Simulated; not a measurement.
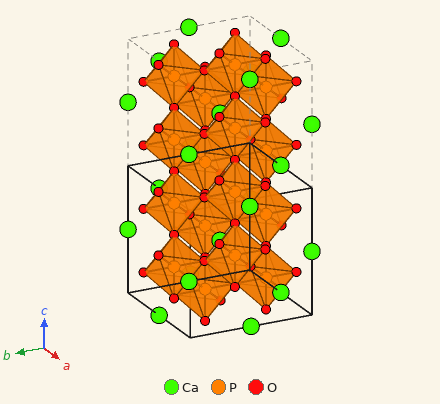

Polyhedra are drawn about P (bonds: O–P below 1.9 Å); other atoms are plain spheres.

CaP₂O₆ (space group Fm-3m, No. 225). Coordinates: the geometry relaxed with the program, DFT PBE, scalar-relativistic, plane waves, PAW; the starting structure was generated, so it need not be a known form of this composition.

Q: What figure surrounds each P atom, and what does it share with the other drawn polyhedra?

A: P: PO6 octahedron, sharing corners with six neighbours.

Q: What is the connectivity of the polyhedra: isolated, groups, chains, layers or framework?

A: They form a three-dimensional framework of corner-sharing octahedra.

Q: How far apart are the centres of linked polyhedra?

A: Centre to centre across a shared corner: 3.44 Å.

Cost: the PBE cell relaxation behind this (9 atoms in its input) needed 28 s (wall time) on one thread of Arm Neoverse V1, with a peak memory of 0.41 GiB. The host was shared with other jobs. The program was a development build.
